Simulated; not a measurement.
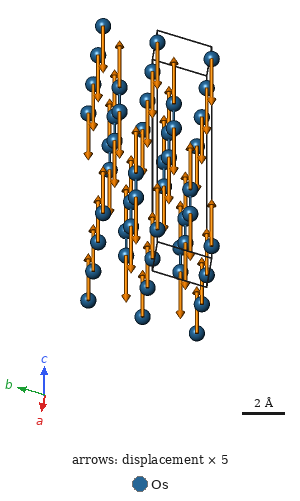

This is a relaxation of solid Os (built on the O_166 type) (coarse preliminary run). The starting structure is drawn; orange arrows show the displacements (the part carried along by the change of the cell is left out), 5 times their true length.

Style: ball-and-stick. Shown: the conventional cell (3 times the calculation's cell), repeated 3 × 2 × 1 with one cell outlined, from a free direction. Lengths and directions refer to the drawn axes.

Case: O type (R-3m, No. 166).

Level of theory: DFT PBE, scalar-relativistic, plane waves, PAW.

Input
```yaml
crystal:
  lattice:
    - [1.5817846479, 0.9132437922, 3.7876842094]
    - [-1.5817846479, 0.9132437922, 3.7876842094]
    - [0.0, -1.8264875845, 3.7876842094]
  atoms:
    - { symbol: Os, position: [0.0577, 0.0577, 0.0577] }
    - { symbol: Os, position: [0.9423, 0.9423, 0.9423] }
basis:
  ecutwfc: 420
kpoints:
  mp_grid: { grid: [6, 6, 6] }
hamiltonian:
  xc: pbe
scf:
  occupations: { method: gaussian, width: 0.1 }
  lower_state_search: "off"
output:
  forces: true
  stress: true
  eigenvalues: true
relax:
  adjacent_minimum: "off"
  f_tol: 0.04
  max_steps: 70
  cell: { stress_tol: 0.4 }
```

> What did the optimiser do to the structure, and how much energy did it gain?

The largest moves relative to the cell, 0.51 Å, are those of Os1 and Os2. Os1 goes along +c. Cell: a = b 3.164 → 2.715 Å (−14.2 %), c 11.363 → 14.380 Å (+26.6 %). Volume −6.8 %. Some distances before and after: Os1–Os2 1.311 → 2.677 Å, Os1–Os1 3.164 → 2.715 Å, Os1–Os2 (another image) 3.077 → 2.633 Å. The space group stays R-3m (No. 166). Over 12 accepted moves (15 points after the start) the energy falls by 36095 meV per atom. The largest force component goes from 350 to 0.0024 eV/Å. Pressure: 764.18 GPa at the start and −0.19 GPa at the end. The line search rejected the trial step at point 7 of the run, counted from 0. The SCF was repeated twice at an unchanged geometry on a basis and grid sized afresh for the cell, which shifted the energy by 35.6 meV per atom at most. The run took roughly 12 core-seconds on a shared host.
